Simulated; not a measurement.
**Run report: Si₂₄O₄₇ (charge −1), geometry relaxation (part 3 of 3)**

Continued. System: Si₂₄O₄₇ (defect cell, 71 atoms in the cell, total charge −1). Method: DFT, PBEsol, PAW, plane waves; cutoff 420 eV, 1×1×1 k-mesh, Fermi–Dirac smearing of 0.01 eV.

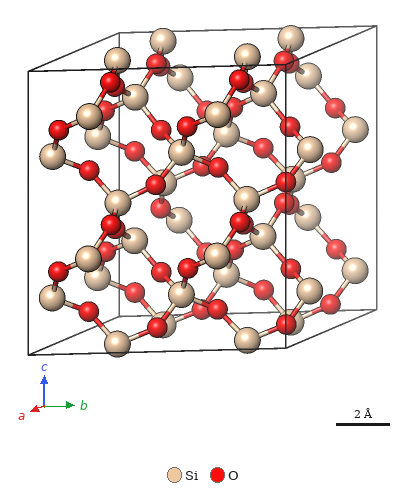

Fig. 1: The input geometry (ball-and-stick view of the cell of the calculation, seen slightly off an axis).

Output, continued
```
  k-point 0 ↑: bands = ["-16.9787", "-16.8334", "-16.7951", "-16.7426", "-16.6536", "-16.5638", "-16.5137", "-16.4074", "-16.2968", "-16.2653", ... 51 levels left out ..., "-4.6364", "-4.5171", "-4.3095", "-4.1810", "-4.1155", "-4.0552", "-3.8319", "-3.7042", "-3.6160", "-3.4845", "-3.3091", "-3.3017", "-3.2680", "-3.2296", "-3.2128", "-3.1525", "-3.1415", "-3.0874", "-3.0691", "-3.0015", "-2.9839", "-2.9548", "-2.8876", "-2.8123", "-2.7895", "-2.7210", "-2.6571", "-2.6090", "-2.5451",
      "-2.4760", "-2.3615", "-2.1361", "-2.0713", "-1.1212", "-1.0700", "-1.0483", "-1.0083", "-0.9805", "-0.9607", "-0.9140", "-0.8559", "-0.8184", "-0.8127", "-0.7218", "-0.7061", "-0.6461", "-0.6215", "-0.6020", "-0.5802", "-0.5518", "-0.4846", "-0.4319", "-0.4022", "-0.3735", "-0.3460", "-0.2639", "-0.2325", "-0.1845", "-0.1447", "-0.1264", "-0.0965", "-0.0267", "0.0032", "0.0629", "0.0931", "0.1130", "0.1371", "0.1621", "0.1798",
      "0.2139", "0.2437", "0.2856", "0.3310", "0.4146", "0.4698", "0.5207", "0.5379", "0.5642", "0.5885", "0.6163", "0.6416", "0.6795", "0.6930", "0.7070", "0.7460", "0.7819", "0.8373", "0.8444", "0.9321", "0.9475", "0.9720", "0.9908", "1.0258", "1.0383", "1.0769", "1.1181", "1.1492", "1.1722", "1.2133", "1.2349", "1.2701", "1.3091", "1.3328", "1.3714", "1.4208", "1.4427", "1.4652", "1.5219", "1.5317",
      "1.5955", "1.6121", "1.6620", "1.7100", "1.7642", "1.7999", "1.8203", "1.8363", "1.8829", "1.9271", "1.9689", "1.9922", "2.0314", "2.0662", "2.1329", "2.1958", "2.3210", "2.3375", "3.0894", "7.2788", "8.5530", "9.1295", "9.3582", "9.5271", "9.6534", "9.9535", "10.2383", "10.4014", "10.6335", "10.6973", "10.7965", "10.9558", "11.0013", "11.0674", "11.1041", "11.1513", "11.1824", "11.2595", "11.2836", "11.3254",
      "11.3599", "11.3806", "11.4584", "11.5004", "11.5399", "11.5826", "11.6842", "11.7134", "11.7720", "11.8191", "11.8651", "11.9068", "11.9473", "11.9971", "12.0236", "12.0718", "12.0966", "12.1398", "12.1902", "12.2725", "12.2938", "12.3373", "12.3852", "12.4203", "12.4783", "12.5435", "12.6089", "12.6438", "12.7214", "12.7396", "12.8132", "12.8512", "12.8880", "12.9787", "12.9928", "13.0609", "13.1219", "13.1956", "13.2404", "13.3522",
      "13.3948", "13.4568", "13.5234", "13.6061", "13.6516", "13.6940", "13.7759", "13.7965", "13.8625", "13.9356", "13.9452"]
  k-point 0 ↓: bands = ["-16.9774", "-16.8321", "-16.7936", "-16.7406", "-16.6522", "-16.5624", "-16.5115", "-16.4042", "-16.2944", "-16.2616", ... 51 levels left out ..., "-4.6325", "-4.5054", "-4.2980", "-4.1644", "-4.1090", "-4.0457", "-3.8199", "-3.6945", "-3.6057", "-3.4771", "-3.3077", "-3.2998", "-3.2663", "-3.2264", "-3.2105", "-3.1506", "-3.1391", "-3.0846", "-3.0669", "-2.9991", "-2.9817", "-2.9520", "-2.8814", "-2.8090", "-2.7847", "-2.7178", "-2.6535", "-2.6067", "-2.5337",
      "-2.4645", "-2.3010", "-2.1028", "-2.0364", "-1.1156", "-1.0573", "-1.0283", "-0.9997", "-0.9758", "-0.9400", "-0.8952", "-0.8446", "-0.8110", "-0.8002", "-0.7133", "-0.6908", "-0.6405", "-0.5989", "-0.5973", "-0.5725", "-0.5410", "-0.4773", "-0.4274", "-0.3926", "-0.3669", "-0.3402", "-0.2548", "-0.2243", "-0.1723", "-0.1346", "-0.1208", "-0.0833", "-0.0144", "0.0133", "0.0696", "0.1017", "0.1183", "0.1461", "0.1686", "0.1908",
      "0.2243", "0.2543", "0.2947", "0.3392", "0.4323", "0.4779", "0.5258", "0.5501", "0.5720", "0.5960", "0.6217", "0.6541", "0.6862", "0.7020", "0.7156", "0.7540", "0.7905", "0.8445", "0.8582", "0.9421", "0.9538", "0.9766", "0.9970", "1.0324", "1.0446", "1.0876", "1.1226", "1.1566", "1.1838", "1.2194", "1.2476", "1.2805", "1.3239", "1.3431", "1.3841", "1.4293", "1.4499", "1.4768", "1.5330", "1.5497",
      "1.6037", "1.6213", "1.6813", "1.7179", "1.7689", "1.8074", "1.8291", "1.8476", "1.8915", "1.9408", "1.9787", "1.9972", "2.0423", "2.0725", "2.1699", "2.2134", "2.3542", "2.3588", "3.3808", "8.2835", "8.6435", "9.2355", "9.5173", "9.6079", "9.7158", "9.9877", "10.3084", "10.4564", "10.6663", "10.7408", "10.8520", "10.9783", "11.0233", "11.0912", "11.1585", "11.1635", "11.2204", "11.2743", "11.3006", "11.3368",
      "11.3739", "11.4127", "11.4899", "11.5216", "11.5746", "11.6321", "11.7082", "11.7511", "11.7914", "11.8331", "11.8754", "11.9213", "11.9652", "12.0110", "12.0524", "12.0951", "12.1382", "12.1703", "12.2206", "12.2974", "12.3190", "12.3489", "12.3974", "12.4404", "12.5029", "12.5717", "12.6187", "12.6785", "12.7397", "12.7586", "12.8470", "12.8682", "12.9168", "13.0060", "13.0159", "13.0775", "13.1402", "13.2235", "13.2710", "13.3722",
      "13.4335", "13.5133", "13.5693", "13.6267", "13.6671", "13.7222", "13.7990", "13.8127", "13.8985", "13.9513", "13.9668"]
--- Relaxed structure (17 steps of the walk, 16 accepted, 0 SCFs on fresh bases) ---
  F+E_penalty+E_count = -41347.10009638 eV   max|allowed force component| = 1.106e-2 eV/Å
  atoms:
    - { symbol: Si, position: [0.23737835503584404, 1.0019932119733175, 0.17077897150167526] }
    - { symbol: Si, position: [0.2312609745108391, -0.0032948407773187452, 0.6685598631538396] }
    - { symbol: Si, position: [0.2375188526155701, 0.4984005415691856, 0.16897269982450094] }
    - { symbol: Si, position: [0.2487639178828585, 0.4912632009112663, 0.6575879272476799] }
    - { symbol: Si, position: [0.7411020099478053, 1.0039280843300606, 0.16309061887142334] }
    - { symbol: Si, position: [0.7327238666524865, 0.00042735866918868783, 0.6640623842037169] }
    - { symbol: Si, position: [0.7341053569749266, 0.4953448560672868, 0.16487152192915555] }
    - { symbol: Si, position: [0.740444980758272, 0.502096849137795, 0.671253095240017] }
    - { symbol: Si, position: [-0.0048334922035169064, 0.23379087921655223, 0.33573445987579703] }
    - { symbol: Si, position: [0.002621523521448982, 0.23753906706483838, 0.8260932698804566] }
    - { symbol: Si, position: [0.9995118211911993, 0.7333625102526687, 0.3313998328754047] }
    - { symbol: Si, position: [0.0010717332742571917, 0.7350064563330144, 0.8401487543791677] }
    - { symbol: Si, position: [0.4701504147557244, 0.2640989583722409, 0.34355394220877356] }
    - { symbol: Si, position: [0.499275342205309, 0.23490850522242931, 0.831760449040178] }
    - { symbol: Si, position: [0.5047085169427602, 0.7410345595564864, 0.3311856585454835] }
    - { symbol: Si, position: [0.5010252559561839, 0.7327197698182821, 0.8324052511167909] }
    - { symbol: Si, position: [0.26244204897969503, 0.2617618770119182, -0.0016290874438517004] }
    - { symbol: Si, position: [0.2763557463828663, 0.24834859035051304, 0.49490548075909274] }
    - { symbol: Si, position: [0.2699347072992739, 0.7665558911972714, 1.004820331537171] }
    - { symbol: Si, position: [0.26630840399494693, 0.762199708379433, 0.4975080410314146] }
    - { symbol: Si, position: [0.7719197777890268, 0.27286007707047755, -0.003927668199991209] }
    - { symbol: Si, position: [0.7477932093571835, 0.2668264089471129, 0.500776232859048] }
    - { symbol: Si, position: [0.7643342877239846, 0.7626447560019819, 0.0006749853424372939] }
    - { symbol: Si, position: [0.7676826352682602, 0.7657312109217528, 0.49968605445679337] }
    - { symbol: O, position: [0.20086619793307378, 0.12435257301566376, 0.09953469105126693] }
    - { symbol: O, position: [0.19135352294288455, 0.12407662959775721, 0.614764088388265] }
    - { symbol: O, position: [0.20842251058563593, 0.6310185809043672, 0.10829033276541113] }
    - { symbol: O, position: [0.21700683242612462, 0.6217044519386792, 0.5949452496503277] }
    - { symbol: O, position: [0.7207313720544279, 0.14222715313044174, 0.10339321997133105] }
    - { symbol: O, position: [0.6984592771670592, 0.12881156954090278, 0.6029614491975405] }
    - { symbol: O, position: [0.7058542140636119, 0.6319970298429866, 0.10771613637263898] }
    - { symbol: O, position: [0.7126402504263207, 0.6340089178848394, 0.6067365434108247] }
    - { symbol: O, position: [0.35498949208659136, 0.08471478654597277, 0.28300713088715956] }
    - { symbol: O, position: [0.3671074058965084, 0.07106954824282469, 0.7738658932905211] }
    - { symbol: O, position: [0.3723780853703962, 0.5782619315375469, 0.2724676237442831] }
    - { symbol: O, position: [0.36953805924439576, 0.570621324317822, 0.7722312545749188] }
    - { symbol: O, position: [0.8744205465011096, 0.07067099504650205, 0.2680399863552472] }
    - { symbol: O, position: [0.8634122758910779, 0.07532865479926629, 0.7713890948189419] }
    - { symbol: O, position: [0.8630169091920359, 0.5709762210918505, 0.27476753303696094] }
    - { symbol: O, position: [0.8628104552444222, 0.5727372673099568, 0.7846724804049345] }
    - { symbol: O, position: [0.42476128021542814, 0.29506415831020194, 0.9361113616322354] }
    - { symbol: O, position: [0.43117509080223937, 0.8034162136820118, 0.4345712143523471] }
    - { symbol: O, position: [0.42857654209086027, 0.7905189336002839, 0.940802271586237] }
    - { symbol: O, position: [0.8950661068747713, 0.2834990478413861, 0.42340147303691583] }
    - { symbol: O, position: [0.9311098442708341, 0.30378073143768997, 0.9287212583289485] }
    - { symbol: O, position: [0.9291157084872521, 0.7951187470048605, 0.4385846291559941] }
    - { symbol: O, position: [0.9301430689490615, 0.7965664339589175, 0.9458028550257612] }
    - { symbol: O, position: [0.12211489884997445, 0.20902412842505821, 0.4074815076711799] }
    - { symbol: O, position: [0.13033877292652699, 0.2059279629717753, 0.8922457165215201] }
    - { symbol: O, position: [0.13292449945987767, 0.7047882659369812, 0.39175678680887066] }
    - { symbol: O, position: [0.1368242234828808, 0.7102444128034503, 0.8992555719640225] }
    - { symbol: O, position: [0.5987682744755827, 0.23212518011170233, 0.42042694599661773] }
    - { symbol: O, position: [0.6331816673951358, 0.2091361175569652, 0.8943966938121911] }
    - { symbol: O, position: [0.6356123444808162, 0.7102840406124402, 0.3933067891075982] }
    - { symbol: O, position: [0.635390772292612, 0.704244229157777, 0.8912101635786552] }
    - { symbol: O, position: [0.07641316504812533, 0.3679930815163278, 0.2304262092403171] }
    - { symbol: O, position: [0.08209812197940156, 0.3614491171412206, 0.7152219107294663] }
    - { symbol: O, position: [0.0719220029664146, 0.8611565356871185, 0.22203307310579717] }
    - { symbol: O, position: [0.07144751947719591, 0.8608883886267295, 0.7305097978185248] }
    - { symbol: O, position: [0.5752001411022207, 0.35086789432874893, 0.21280665059142104] }
    - { symbol: O, position: [0.5746043515711261, 0.36597414177158333, 0.7242221705301568] }
    - { symbol: O, position: [0.578417113335512, 0.8723296887645593, 0.2237757824731375] }
    - { symbol: O, position: [0.5727902278983412, 0.8648293161573404, 0.7257384478674417] }
    - { symbol: O, position: [0.2926742278049326, 0.4226598122764523, 0.06169261533930801] }
    - { symbol: O, position: [0.3183766270001315, 0.4195106814426659, 0.5597595829084945] }
    - { symbol: O, position: [0.30509778499530826, 0.9284044889212225, 0.06934508603942413] }
    - { symbol: O, position: [0.2875389591053921, 0.9160657710772043, 0.5659423643120861] }
    - { symbol: O, position: [0.8062389710687243, 0.4372334432580229, 0.05494470944727792] }
    - { symbol: O, position: [0.8116181347643305, 0.43211206678644287, 0.5728968062266574] }
    - { symbol: O, position: [0.7914320064706829, 0.9261977916773734, 0.05474575147385799] }
    - { symbol: O, position: [0.7936978965154247, 0.9264830548103528, 0.5597540251607832] }
--- Löwdin populations: 71 sites ---
  site symbol       q [e]    m [muB]
     0     Si      2.2569     0.0005
     1     Si      2.2615     0.0034
     2     Si      2.2424     0.0037
     3     Si      2.2592     0.0036
     4     Si      2.2395     0.0008
     5     Si      2.2408     0.0005
     6     Si      2.2663     0.0073
     7     Si      2.2454     0.0011
     8     Si      2.2572     0.0052
     9     Si      2.2406     0.0016
    10     Si      2.2431     0.0010
    11     Si      2.2408     0.0010
    12     Si      2.9431     0.4256
    13     Si      2.2433     0.0008
    14     Si      2.2409     0.0017
    15     Si      2.2421     0.0002
    16     Si      2.2412     0.0011
    17     Si      2.8640     0.2911
    18     Si      2.2424     0.0003
    19     Si      2.2404     0.0024
    20     Si      2.2428     0.0009
    21     Si      2.2590     0.0029
    22     Si      2.2419     0.0003
    23     Si      2.2405     0.0019
    24      O      6.7785     0.0003
    25      O      6.7682     0.0679
    26      O      6.7793     0.0002
    27      O      6.7809     0.0008
    28      O      6.7743     0.0002
    29      O      6.7787     0.0004
    30      O      6.7802    -0.0000
    31      O      6.7757     0.0004
    32      O      6.7709     0.0082
    33      O      6.7789     0.0007
    34      O      6.7734     0.0031
    35      O      6.7802    -0.0001
    36      O      6.7810    -0.0000
    37      O      6.7787     0.0004
    38      O      6.7778     0.0004
    39      O      6.7782     0.0004
    40      O      6.7759     0.0003
    41      O      6.7771     0.0002
    42      O      6.7782     0.0000
    43      O      6.7808     0.0002
    44      O      6.7782     0.0001
    45      O      6.7752     0.0003
    46      O      6.7772     0.0000
    47      O      6.7715     0.0013
    48      O      6.7779     0.0004
    49      O      6.7781     0.0002
    50      O      6.7780     0.0002
    51      O      6.7707     0.0083
    52      O      6.7786     0.0001
    53      O      6.7748     0.0015
    54      O      6.7786     0.0000
    55      O      6.7801     0.0001
    56      O      6.7778     0.0001
    57      O      6.7798     0.0001
    58      O      6.7817     0.0009
    59      O      6.7788     0.0687
    60      O      6.7750     0.0007
    61      O      6.7779     0.0003
    62      O      6.7790     0.0000
    63      O      6.7775     0.0009
    64      O      6.7700     0.0023
    65      O      6.7760    -0.0002
    66      O      6.7732     0.0016
    67      O      6.7775     0.0049
    68      O      6.7786     0.0001
    69      O      6.7797     0.0001
    70      O      6.7750     0.0001
  spilling = 0.013830 (of n_electrons = 379.000000)
```

Summary

- outcome: converged
- electrons treated: 379
- free energy: −41347.1001 eV
- Fermi energy: 7.781 eV
- net moment of the cell: 1.00 μB
- largest force (length of the vector) at the end: 0.014 eV/Å
- wall time: 5.4 min (CPU time 41 min)
- peak memory: 2.7 GiB

The k-point mesh may be coarse for a cell of this size, so the results may not be converged.
